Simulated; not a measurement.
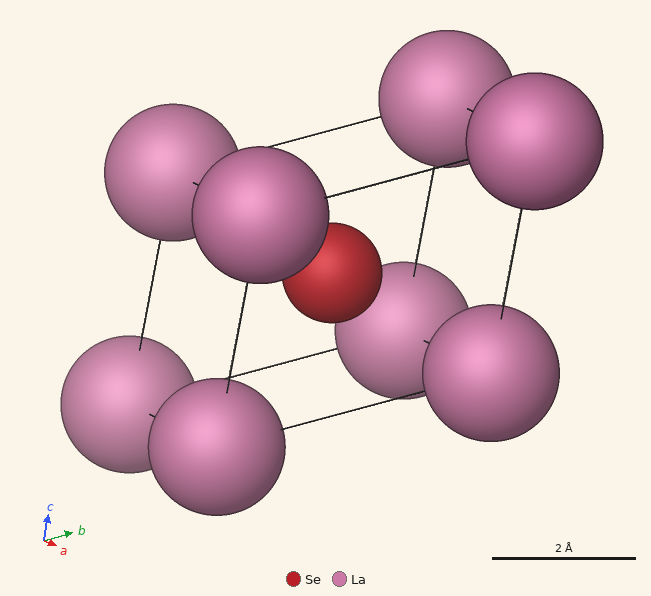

A spheres-only rendering, viewed slightly off an axis. Thin lines show the simulation cell, with boundary atoms drawn in all their periodic places.

```xyz
2
Lattice="0.0000 2.9397 2.9397 2.9397 0.0000 2.9397 2.9397 2.9397 0.0000" Properties=species:S:1:pos:R:3 pbc="T T T"
Se    2.9397    2.9397    2.9397
La    0.0000    0.0000    0.0000
```

Results below were computed with DFT, PAW plane waves, r2SCAN; the settings were wavefunction cutoff 500 eV, Brillouin-zone sampling on a 10×10×10 mesh, Fermi-Dirac smearing of 0.1 eV, no spin polarisation. The pressure of the cell is 11 GPa.

**What charge does Bader's analysis assign to each element?**

La +1.50 e; Se -1.50 e.

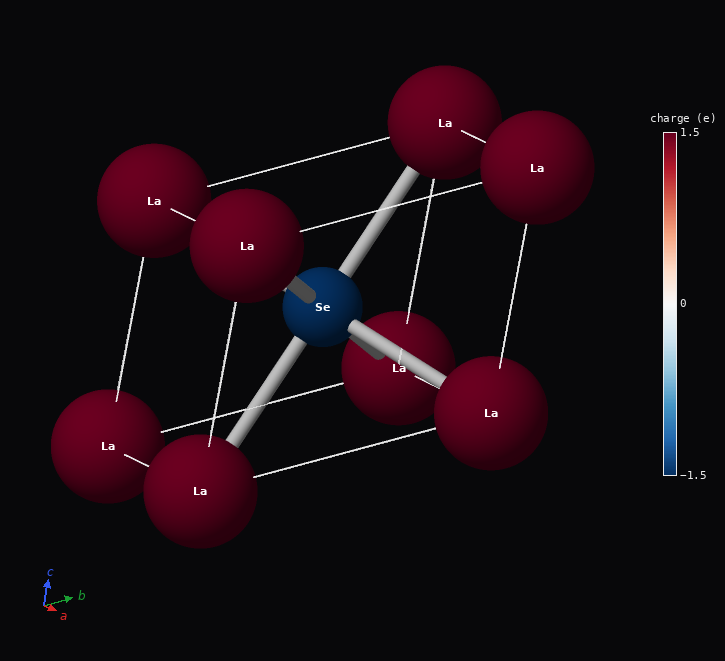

The atoms coloured by those charges.

Note that this is a generated cell, made by putting these elements into a known structure type (the compound may or may not exist in this form), and that it hasn't been relaxed. The program was used for an electronic-structure calculation on it.

At this level of theory the cell isn't at rest (compressed, at 11 GPa), so its distances can differ from those at equilibrium, the more so the softer the solid.

Run time: the run behind this (2 atoms in its input) took 18 s of wall time on one thread (processor not recorded). The command was `dft run input.yaml --threads 1 --pin off --max-ram 2560MiB --backend cpu --events-out ev --progress --plain --runs-dir out`. The program was a development build.
